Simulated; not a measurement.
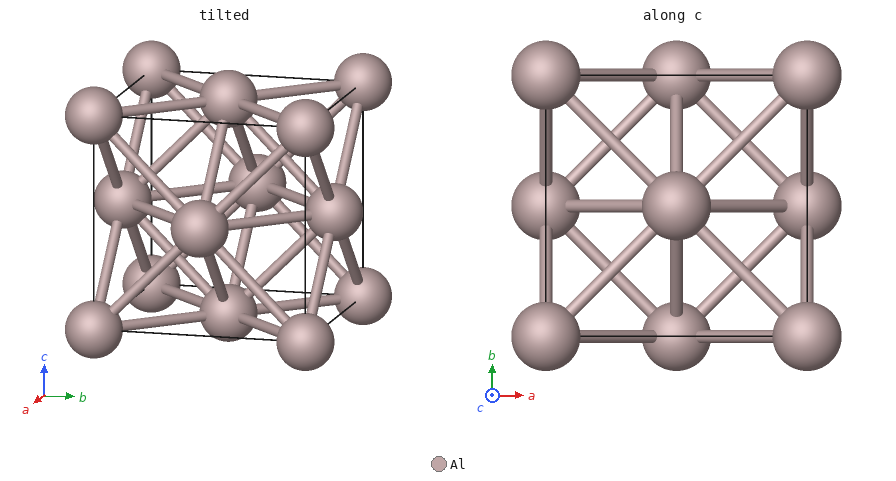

Drawn in the ball-and-stick manner and seen slightly off an axis and along the c axis. One conventional unit cell is framed, with atoms on its boundary repeated.

Al, face-centred cubic (Cu type), space group Fm-3m (No. 225), a = 4.041 Å, b = 4.041 Å, c = 4.041 Å, α = 90.00°, β = 90.00°, γ = 90.00°. Its origin is a structure type filled with this element by a generator (whether the element takes this form wasn't checked). Earlier steps of the study may have refined or changed the cell and positions. It went into a calculation with the program.

This one geometry was computed with an electronic-structure code (DFT, plane waves, PAW) at three levels of theory: PBE, r2SCAN and PBEsol.

**Which level gives the highest pressure at this volume, and what does that say about its equilibrium volume?**

Highest: PBE (0.0 GPa), which points to the largest equilibrium volume. Lowest, with the smallest volume: r2SCAN (-3.0 GPa). Levels within 0.5 GPa of each other can't be told apart.

**How does the band gap change with the level of theory?**

All levels give a metal.

**Collect the results in a table.**

| level | cutoff (eV) | k-mesh of the run's cell | gap (eV) | pressure (GPa) |
| --- | --- | --- | --- | --- |
| PBE | 420 | 28×28×28 | metal | 0.0 |
| r2SCAN | 500 | 28×28×28 | metal | -3.0 |
| PBEsol | 420 | 28×28×28 | metal | -1.5 |

Gaps are taken on the k-mesh, the band path or extra points of each run.

Wall-clock times: PBE single point, 29 s; PBEsol single point, 30 s; r2SCAN single point, 63 s. They ran on one thread of Arm Neoverse V1. Launch command: `dft run input.yaml --threads 1 --pin off --max-ram 2560MiB --backend cpu --events-out ev --progress --plain --runs-dir out`. Each time covers all that its run computed. The hosts were shared with other jobs. The program was a development build.
